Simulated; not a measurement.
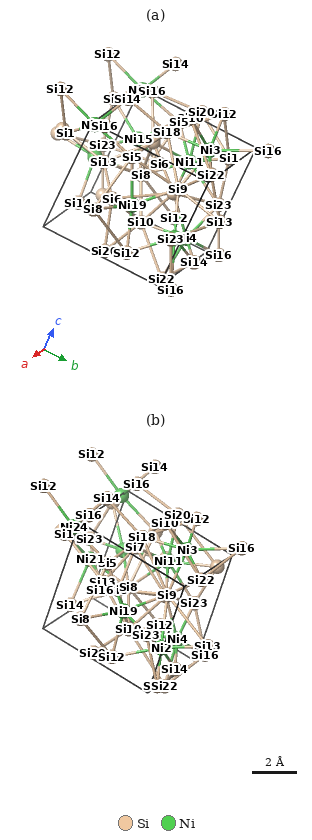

The structure of solid Si2Ni (a generated structure, set up in P1) (coarse preliminary run) before (top) and after (bottom) a relaxation, at one scale.

A ball-and-stick model of the cell of the calculation, reduced to other axes, seen from a free direction. Lengths and directions refer to the drawn axes.

Case: Ni and Si exchanged on 5 pairs of sites drawn at random in a supercell of the crystal, relaxed further on a centred mesh.

Method: DFT PBEsol, scalar-relativistic, plane waves, PAW. (plane-wave cutoff 420 eV; k-point mesh 4 × 3 × 3; occupations gaussian; smearing width 0.1 eV; no spin polarisation; cell and atoms relaxed; force threshold 0.04 eV/Å; at most 25 steps)

Describe what moved and what it gained.

The run was cut off at its time limit before the relaxation converged, so the last structure is only a point on the way. A Si atom moves most relative to the cell: 1.01 Å roughly along [−2 2 3]. By element the largest moves are Si 1.01 Å, Ni 0.57 Å. The drawn cell changes as follows: a 7.270 → 7.715 Å (+6.1 %), b 7.573 → 7.337 Å (−3.1 %), c 7.730 → 7.907 Å (+2.3 %), α 65.2° → 68.8°, β 63.7° → 58.2°, γ 64.9° → 61.5°; the volume changes by −0.1 %. Near-neighbour distances that change, for instance: Si–Si 4.184 → 2.914 Å, Ni–Si 3.582 → 2.343 Å, Si–Si 2.777 → 3.753 Å, Ni–Si 2.810 → 3.733 Å. New near contacts form, among them: Ni–Si (3.58 → 2.34 Å). Among the angles between lasting bonds that change: Ni–Si–Ni 162.5° → 115.1°, Ni–Si–Si 177.8° → 134.9°, Ni–Si–Ni 144.1° → 105.8°. The space group stays P1 (No. 1). After 12 geometry steps the energy has fallen by 31.2 meV per atom. The largest force component goes from 0.29 to 0.17 eV/Å. Pressure: 0.28 GPa at the start and 0.10 GPa at the end.

Limits of the set-up: an element that often carries a moment was run without spin polarisation.

Cost: the PBEsol cell relaxation behind this (24 atoms in its input) was stopped at its time limit after 8.3 min of wall time on 4 threads of Intel Xeon Platinum 8259CL (Skylake/Cascade Lake), with a peak memory of 1.6 GiB. Command: `dft run input.yaml --threads 4 --pin off --max-ram 9216MiB --backend cpu --events-out ev --progress --plain --runs-dir out`. The host was shared, and the program was a development build.
